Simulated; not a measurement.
# Field-gradient calculation, with input and output: Zr8AsO15 (charge −1) (part 2 of 2)

Zr8AsO15 (defect cell, 24 atoms in the cell, total charge −1); DFT, r2SCAN, plane-wave PAW, default files, scalar-relativistic, no spin polarisation; cutoff 500 eV, 3×3×3 k-mesh, Fermi–Dirac smearing of 0.01 eV. It belongs to a series of runs on one base structure; here: As on a O site, charge -1, r2SCAN at the relaxed positions.

Geometry of the input (Å; fractional positions):
```
-0.8478  5.2023  5.2552
4.3009  0.0000  5.2552
5.1487  5.2023  0.0000
Zr 0.9539  0.2528  0.0646
Zr 0.4971  0.7269  0.5196
Zr 0.0573  0.2370  0.4899
Zr 0.5794  0.7210  0.9446
Zr 0.5211  0.2774  0.4413
Zr 0.0071  0.7912  0.9514
Zr 0.4453  0.2683  0.0019
Zr 0.9587  0.7706  0.4993
O  0.4043  0.1009  0.3657
O  0.9165  0.5900  0.8478
O  0.8528  0.1559  0.4145
O  0.3677  0.6581  0.8750
O  0.1018  0.4286  0.1368
O  0.6077  0.9152  0.6280
O  0.6317  0.3488  0.0878
O  0.1343  0.8572  0.6176
As 0.2731  -0.0690  0.1792
O  0.8002  0.5241  0.5638
O  0.0433  0.1317  0.8139
O  0.6276  0.5743  0.2779
O  0.1992  0.4712  0.4528
O  0.6945  0.9839  0.9240
O  0.4397  0.3882  0.6886
O  0.8855  0.8956  0.2141
```

### Output, continued
```
  k-point 2: bands = ["-38.3424", "-38.1450", "-38.0645", "-38.0453", "-37.9359", "-37.9015", "-37.8673", "-37.7372", "-21.1618", "-21.1583", "-21.1251", "-21.1081", "-21.1013", "-16.0298", "-15.9663", "-15.9434", "-15.9054", "-15.8782", "-15.8413", "-15.8145", "-15.6663", "-15.6384", "-15.5812", "-15.5226", "-15.4991", "-15.4584", "-15.4370", "-15.3958", "-15.3580", "-15.3453", "-15.3007", "-15.2526", "-15.2415", "-15.2231", "-15.1644", "-15.1478", "-15.0541", "-7.4204", "-7.0595", "-6.8716", "-6.6786", "-6.5888", "-6.5191", "-6.4152", "-6.3529", "-6.0061", "-5.8771", "-5.8367", "-5.7870", "-5.6935", "-5.6214", "-5.5323", "2.5690", "6.0739", "6.2551", "6.3288", "6.4212", "6.4464", "6.5949", "6.6409", "6.7274", "6.8408", "7.0034", "7.0806", "7.1623", "7.2236", "7.3811", "7.5510", "7.6815", "7.7182", "7.8991", "8.0580", "8.1108", "8.2631", "8.3627", "8.4532", "8.5962", "8.7136", "8.8209", "8.8912", "8.9836", "9.0797", "9.1604", "9.2604", "9.3980", "9.4654", "9.5349", "9.5959", "9.6775", "9.7417", "9.8803", "10.0180", "10.0987", "10.2209", "10.3086", "10.3976", "10.5172", "10.6397", "11.8632", "12.3308", "12.9708", "15.2100", "15.4038", "15.6194", "15.8459", "15.9417", "16.0032", "16.1490", "16.3177", "16.3766", "16.4592", "16.5433", "16.6442", "16.7485", "16.9022", "17.0541", "17.1248", "17.3001", "17.5869", "17.7145", "17.8982", "18.0311", "18.1583", "18.3052", "18.4239"]
  k-point 13: bands = ["-38.3424", "-38.1450", "-38.0636", "-38.0452", "-37.9374", "-37.9023", "-37.8659", "-37.7374", "-21.1618", "-21.1583", "-21.1251", "-21.1081", "-21.1013", "-16.0171", "-15.9370", "-15.8854", "-15.8620", "-15.8310", "-15.7890", "-15.7713", "-15.7182", "-15.6696", "-15.6077", "-15.5779", "-15.5445", "-15.4790", "-15.4566", "-15.4052", "-15.3742", "-15.3399", "-15.3103", "-15.2803", "-15.2562", "-15.2155", "-15.1652", "-15.1322", "-15.0766", "-7.2785", "-7.0265", "-6.8308", "-6.6763", "-6.5660", "-6.4805", "-6.4233", "-6.2576", "-6.0544", "-5.9345", "-5.9050", "-5.8188", "-5.7489", "-5.6468", "-5.5788", "2.5793", "5.9136", "6.1314", "6.2904", "6.4616", "6.4957", "6.6412", "6.6872", "6.7633", "6.8178", "6.8805", "6.9679", "7.1331", "7.3337", "7.4173", "7.5260", "7.6092", "7.8127", "7.8915", "8.0209", "8.1304", "8.3137", "8.4072", "8.5227", "8.5945", "8.6703", "8.7901", "8.9063", "9.0893", "9.1544", "9.2549", "9.2856", "9.3413", "9.3953", "9.4892", "9.6080", "9.6891", "9.7753", "9.9262", "9.9971", "10.0410", "10.1729", "10.3480", "10.4543", "10.5663", "10.6198", "11.9518", "12.3921", "12.9144", "15.1494", "15.4409", "15.6746", "15.7862", "15.8941", "16.0411", "16.1591", "16.2845", "16.4038", "16.5056", "16.5746", "16.6170", "16.8179", "16.8803", "16.9372", "17.0956", "17.3039", "17.4199", "17.6281", "17.7891", "17.9454", "18.0632", "18.1437", "18.3569"]
--- Löwdin populations: 24 sites ---
  site symbol       q [e]
     0     Zr     10.7353
     1     Zr     10.5239
     2     Zr     10.5189
     3     Zr     10.7493
     4     Zr     10.5466
     5     Zr     10.5035
     6     Zr     10.6234
     7     Zr     10.6112
     8      O      6.7319
     9      O      6.7074
    10      O      6.7192
    11      O      6.7401
    12      O      6.7523
    13      O      6.7071
    14      O      6.6858
    15      O      6.7346
    16     As     15.5089
    17      O      6.7193
    18      O      6.7136
    19      O      6.7518
    20      O      6.7046
    21      O      6.7205
    22      O      6.6967
    23      O      6.7319
  spilling = 0.004267 (of n_electrons = 202.000000)
```

### File populations.tsv
```
# site	symbol	l	j	q
# orbitals = lowdin
# n_electrons = 202.000000
# spilling = 0.004267
0	Zr	0_4S	-	1.943339
0	Zr	0_5S	-	0.422143
0	Zr	1_4P	-	5.977109
0	Zr	2_4D	-	2.392687
1	Zr	0_4S	-	1.954016
1	Zr	0_5S	-	0.401943
1	Zr	1_4P	-	5.980656
1	Zr	2_4D	-	2.187318
2	Zr	0_4S	-	1.952562
2	Zr	0_5S	-	0.403171
2	Zr	1_4P	-	5.980661
2	Zr	2_4D	-	2.182549
3	Zr	0_4S	-	1.942127
3	Zr	0_5S	-	0.431688
3	Zr	1_4P	-	5.976391
3	Zr	2_4D	-	2.399127
4	Zr	0_4S	-	1.948899
4	Zr	0_5S	-	0.402318
4	Zr	1_4P	-	5.978111
4	Zr	2_4D	-	2.217264
5	Zr	0_4S	-	1.953780
5	Zr	0_5S	-	0.402320
5	Zr	1_4P	-	5.979658
5	Zr	2_4D	-	2.167776
6	Zr	0_4S	-	1.952798
6	Zr	0_5S	-	0.409258
6	Zr	1_4P	-	5.978651
6	Zr	2_4D	-	2.282657
7	Zr	0_4S	-	1.949011
7	Zr	0_5S	-	0.412685
7	Zr	1_4P	-	5.980496
7	Zr	2_4D	-	2.269024
8	O	0_2S	-	1.726989
8	O	1_2P	-	5.004917
9	O	0_2S	-	1.716115
9	O	1_2P	-	4.991302
10	O	0_2S	-	1.719226
10	O	1_2P	-	4.999987
11	O	0_2S	-	1.733079
11	O	1_2P	-	5.007070
12	O	0_2S	-	1.733473
12	O	1_2P	-	5.018827
13	O	0_2S	-	1.715471
13	O	1_2P	-	4.991660
14	O	0_2S	-	1.707840
14	O	1_2P	-	4.977966
15	O	0_2S	-	1.729011
15	O	1_2P	-	5.005590
16	As	0_4S	-	1.559525
16	As	1_4P	-	3.954511
16	As	2_3D	-	9.994897
17	O	0_2S	-	1.733208
17	O	1_2P	-	4.986065
18	O	0_2S	-	1.730393
18	O	1_2P	-	4.983225
19	O	0_2S	-	1.755461
19	O	1_2P	-	4.996376
20	O	0_2S	-	1.722439
20	O	1_2P	-	4.982169
21	O	0_2S	-	1.732500
21	O	1_2P	-	4.988041
22	O	0_2S	-	1.722366
22	O	1_2P	-	4.974308
23	O	0_2S	-	1.741640
23	O	1_2P	-	4.990262
```

### File rho_z.tsv
```
# z_ang	rho[e/angstrom^3]
# format = dft-planar-average/11
# lattice	-0.847761804	5.202300000	5.255158754
# lattice	4.300938196	0.000000000	5.255158754
# lattice	5.148700000	5.202300000	0.000000000
# sites	24
# site	40	0.611107940	5.298158455	6.341253851
# site	40	5.380187880	5.289217733	6.432588089
# site	40	3.493311157	2.847056687	1.546718347
# site	40	7.473438715	7.928597333	6.834196875
# site	40	3.023319071	5.006614574	4.196390402
# site	40	8.295359677	4.986639041	4.195136962
# site	40	0.785782744	2.326184007	3.749816570
# site	40	5.072115322	7.584766449	9.087588138
# site	8	1.974399062	4.005913548	2.654885156
# site	8	6.125629850	9.178289516	7.916782561
# site	8	2.081749096	6.592860656	5.301089108
# site	8	7.023671500	6.464809670	5.390839899
# site	8	2.461679701	1.241417164	2.787676667
# site	8	6.654615491	6.428568266	8.003236166
# site	8	1.416640177	3.743240015	5.152441579
# site	8	6.752328849	3.911549487	5.210483945
# site	33	0.394282412	2.352673069	1.072708575
# site	8	4.478218019	7.095972020	6.959369948
# site	8	4.720345045	4.459443053	0.920025645
# site	8	3.368746831	4.710558845	6.316350282
# site	8	4.189059958	3.391655216	3.523087540
# site	8	8.400320856	8.420138437	8.820124748
# site	8	4.842586949	5.870079633	4.351008476
# site	8	4.203620396	5.720797123	9.360010574
0.000000	8.297584e-1
0.135544	8.066835e-1
0.271087	7.824408e-1
0.406631	7.613161e-1
0.542175	7.491606e-1
0.677719	7.500968e-1
0.813262	7.663616e-1
0.948806	7.976045e-1
1.084350	8.343303e-1
1.219893	8.525536e-1
1.355437	8.268404e-1
1.490981	7.543151e-1
1.626525	6.592451e-1
1.762068	5.719569e-1
1.897612	5.081667e-1
2.033156	4.706115e-1
2.168699	4.587330e-1
2.304243	4.717534e-1
2.439787	5.100914e-1
2.575331	5.749289e-1
2.710874	6.645703e-1
2.846418	7.697675e-1
2.981962	8.748137e-1
3.117505	9.634571e-1
3.253049	1.022622e0
3.388593	1.046227e0
3.524136	1.038680e0
3.659680	1.012834e0
3.795224	9.807496e-1
3.930768	9.467137e-1
4.066311	9.081155e-1
4.201855	8.586901e-1
4.337399	7.951957e-1
4.472942	7.226441e-1
4.608486	6.498047e-1
4.744030	5.809916e-1
4.879574	5.147108e-1
5.015117	4.507687e-1
5.150661	3.953198e-1
5.286205	3.567916e-1
5.421748	3.410956e-1
5.557292	3.523299e-1
5.692836	3.923539e-1
5.828380	4.577169e-1
5.963923	5.400285e-1
6.099467	6.299237e-1
6.235011	7.190259e-1
6.370554	7.978306e-1
6.506098	8.554179e-1
6.641642	8.850233e-1
6.777186	8.897172e-1
6.912729	8.802277e-1
7.048273	8.660717e-1
7.183817	8.496626e-1
```

### File v_z.tsv
```
# z_ang	v_es[eV]	v_tot[eV]
# format = dft-planar-average/11
# xc	r2scan
# density_cutoff_ev	2000
# datasets	Zr=:simpson_from_first_knot:soft:shift=0	O=:simpson_from_first_knot:soft:shift=0	As=:simpson_from_first_knot:soft:shift=0
# lattice	-0.847761804	5.202300000	5.255158754
# lattice	4.300938196	0.000000000	5.255158754
# lattice	5.148700000	5.202300000	0.000000000
# sites	24
# site	40	0.611107940	5.298158455	6.341253851
# site	40	5.380187880	5.289217733	6.432588089
# site	40	3.493311157	2.847056687	1.546718347
# site	40	7.473438715	7.928597333	6.834196875
# site	40	3.023319071	5.006614574	4.196390402
# site	40	8.295359677	4.986639041	4.195136962
# site	40	0.785782744	2.326184007	3.749816570
# site	40	5.072115322	7.584766449	9.087588138
# site	8	1.974399062	4.005913548	2.654885156
# site	8	6.125629850	9.178289516	7.916782561
# site	8	2.081749096	6.592860656	5.301089108
# site	8	7.023671500	6.464809670	5.390839899
# site	8	2.461679701	1.241417164	2.787676667
# site	8	6.654615491	6.428568266	8.003236166
# site	8	1.416640177	3.743240015	5.152441579
# site	8	6.752328849	3.911549487	5.210483945
# site	33	0.394282412	2.352673069	1.072708575
# site	8	4.478218019	7.095972020	6.959369948
# site	8	4.720345045	4.459443053	0.920025645
# site	8	3.368746831	4.710558845	6.316350282
# site	8	4.189059958	3.391655216	3.523087540
# site	8	8.400320856	8.420138437	8.820124748
# site	8	4.842586949	5.870079633	4.351008476
# site	8	4.203620396	5.720797123	9.360010574
0.000000	-1.018728e-1	-1.379337e1
0.135544	3.766209e-1	-1.321463e1
0.271087	1.020206e0	-1.235626e1
0.406631	1.710712e0	-1.142336e1
0.542175	2.627541e0	-1.025262e1
0.677719	3.795897e0	-8.789998e0
0.813262	5.100388e0	-7.273861e0
0.948806	6.434248e0	-5.764053e0
1.084350	7.787865e0	-4.174869e0
1.219893	9.065659e0	-2.667354e0
1.355437	1.006841e1	-1.394429e0
1.490981	1.070628e1	-4.755543e-1
1.626525	1.106911e1	7.770192e-2
1.762068	1.128670e1	4.429244e-1
1.897612	1.126949e1	5.128037e-1
2.033156	1.102204e1	2.759484e-1
2.168699	1.069306e1	-1.437465e-1
2.304243	1.011404e1	-9.783317e-1
2.439787	9.056809e0	-2.338921e0
2.575331	7.513429e0	-4.224253e0
2.710874	5.639154e0	-6.601611e0
2.846418	3.568223e0	-9.263006e0
2.981962	1.450551e0	-1.197574e1
3.117505	-4.066270e-1	-1.436233e1
3.253049	-1.745384e0	-1.607128e1
3.388593	-2.533077e0	-1.710146e1
3.524136	-2.827796e0	-1.752304e1
3.659680	-2.540500e0	-1.724622e1
3.795224	-1.778138e0	-1.636836e1
3.930768	-7.933359e-1	-1.512555e1
4.066311	5.027751e-1	-1.346899e1
4.201855	2.045881e0	-1.141417e1
4.337399	3.643383e0	-9.180663e0
4.472942	5.310256e0	-6.839455e0
4.608486	7.006687e0	-4.495888e0
4.744030	8.666020e0	-2.308666e0
4.879574	1.020851e1	-3.082701e-1
5.015117	1.153510e1	1.398855e0
5.150661	1.261749e1	2.774839e0
5.286205	1.336912e1	3.745732e0
5.421748	1.355947e1	3.992358e0
5.557292	1.316490e1	3.505367e0
5.692836	1.234311e1	2.425757e0
5.828380	1.117011e1	8.734752e-1
5.963923	9.646975e0	-1.102178e0
6.099467	7.824332e0	-3.504339e0
6.235011	5.937290e0	-5.994274e0
6.370554	4.178104e0	-8.322997e0
6.506098	2.655783e0	-1.031383e1
6.641642	1.458153e0	-1.180749e1
6.777186	5.838229e-1	-1.289327e1
6.912729	-2.125341e-5	-1.361234e1
7.048273	-2.527994e-1	-1.393351e1
7.183817	-2.678630e-1	-1.397976e1
```

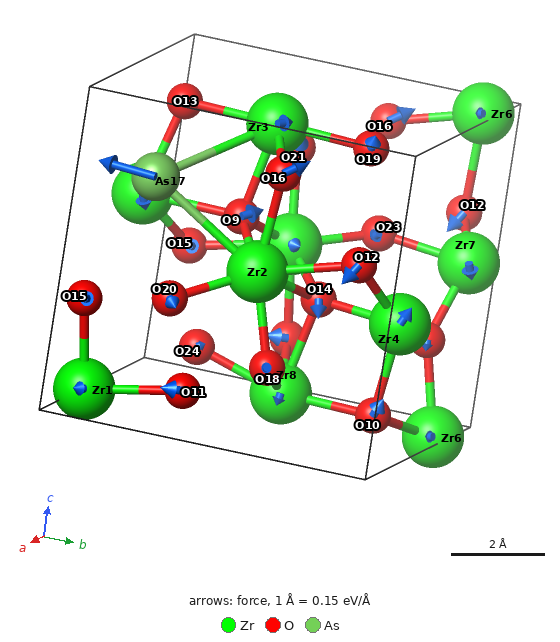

Figure 1. Forces on the atoms as blue arrows (ball-and-stick view of the reduced cell, seen slightly off an axis; atoms are numbered from 1 in the order of the input); the smallest are left out. The largest act on As17 (0.21 eV/Å); O16 (0.10 eV/Å); O9, O12 (0.09 eV/Å); O11, O21 (0.08 eV/Å), among others. The geometry is not a stationary point of this energy.

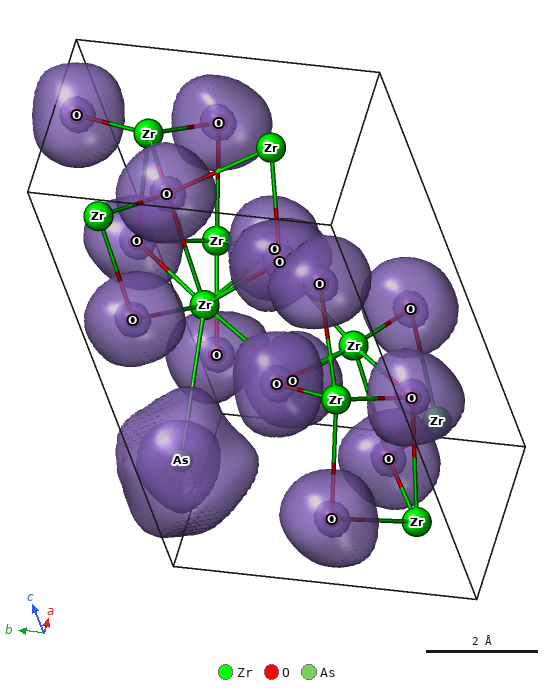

Figure 2. Isosurface of the ELF at 0.65 (purple), seen at an oblique angle. Core shells and regions of very low density are left out. Sticks mark near contacts. The outline is the calculation cell. Values along some short contacts: Zr–O (2.02 Å): the ELF peaks at about 0.85 in the valence shell of O, 0.6 Å from its nucleus, and drops to about 0.25 between the two atoms. Zr–As (2.45 Å): the ELF is about 0.55 at the midpoint. The plotted fields are those of the smooth pseudo-waves, so they aren't physical inside the PAW spheres.

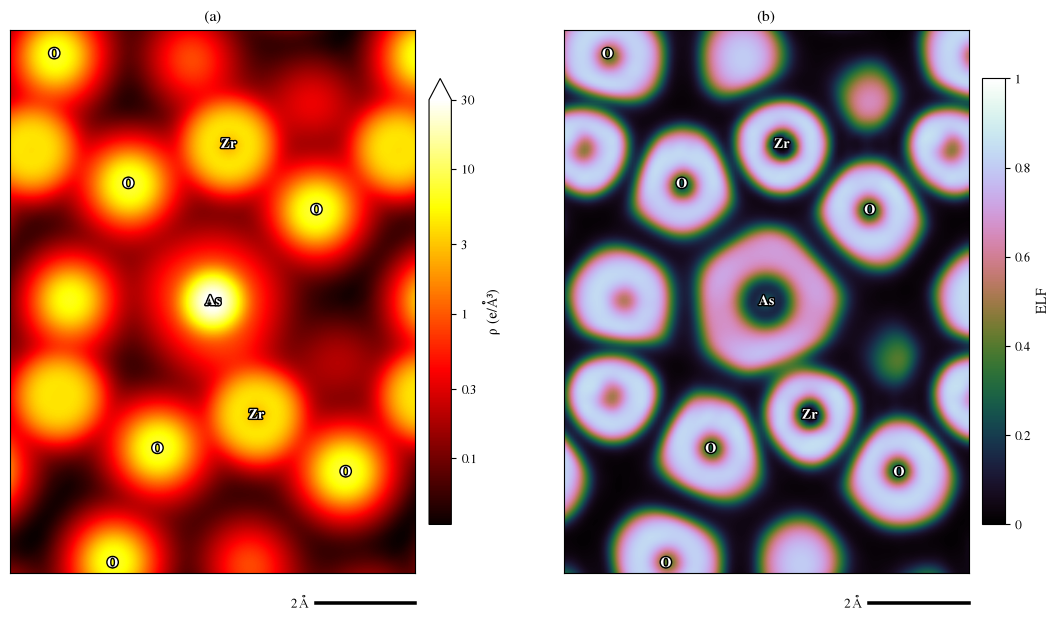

Figure 3. (a) valence charge density (pseudo); (b) electron localisation function on the (011̄) plane of the calculation cell. The plane passes through Zr, O and As nuclei. Zr–As (2.45 Å): ρ at the midpoint is about 0.61 e/Å³; the ELF is about 0.55 at the midpoint. Zr–O (2.13 Å): ρ is about 0.63 e/Å³ halfway; the ELF peaks at about 0.80 in the valence shell of O, 0.6 Å from its nucleus, and drops to about 0.20 between the two atoms. Zr–O (2.17 Å): the density is about 0.57 e/Å³ at the midpoint; the ELF peaks at about 0.85 in the valence shell of O, 0.6 Å from its nucleus, and drops to about 0.20 between the two atoms. Zr–O (2.21 Å): ρ at the midpoint is about 0.52 e/Å³; the ELF peaks at about 0.85 in the valence shell of O, 0.6 Å from its nucleus, and drops to about 0.15 between the two atoms. Away from the nuclei the density in this plane falls to 0.03 e/Å³ at its lowest. The strong features right at Zr lie inside the PAW spheres (semicore, d or f shells) and say nothing about bonding.

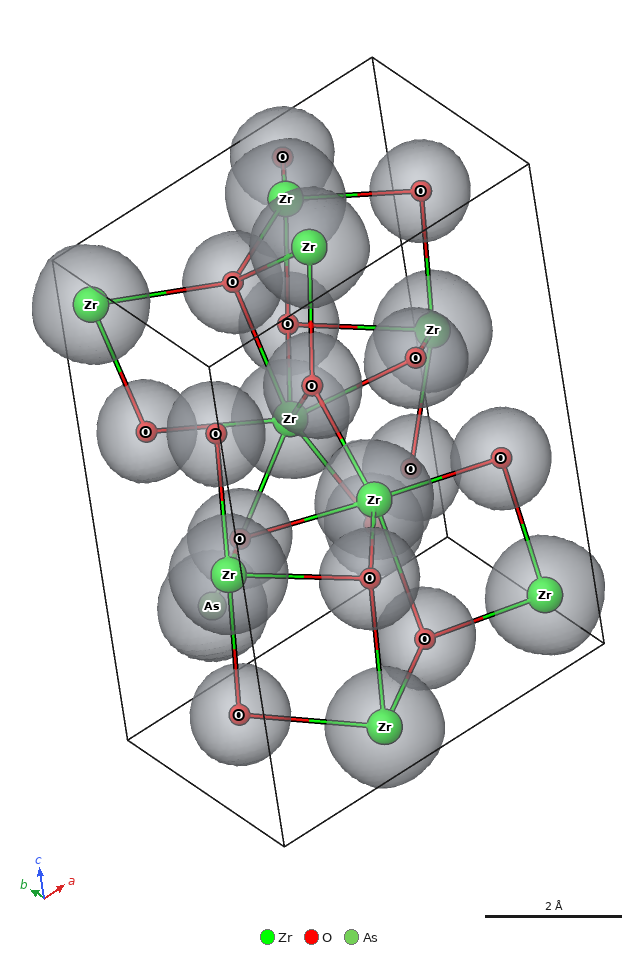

Figure 4. Isosurface of the valence charge density (pseudo) at 1 e/Å³ (grey), seen slightly off an axis. Sticks mark near contacts. The outline is the calculation cell. At this value the density breaks into separate islands; it holds about 65 % of the electrons treated as valence (semicore included). It is pinched off along the Zr–O (2.02 Å), Zr–As (2.45 Å), Zr–Zr (3.13 Å) and Zr–O (2.07 Å) contacts. On the grid the lowest density along these lines, outside the cores, is 0.8 e/Å³ (Zr–O, 2.02 Å), 0.6 e/Å³ (Zr–As, 2.45 Å), 0.17 e/Å³ (Zr–Zr, 3.13 Å) and 0.7 e/Å³ (Zr–O, 2.07 Å).

Run time: the run behind this (24 atoms in its input) took 4.1 min on one thread of Arm Neoverse V1, with a peak memory of 1.3 GiB. Launch command: `dft run input.yaml --threads 1 --pin off --max-ram 3072MiB --backend cpu --events-out ev --progress --plain --runs-dir out`. The host was shared, and the program was a development build.
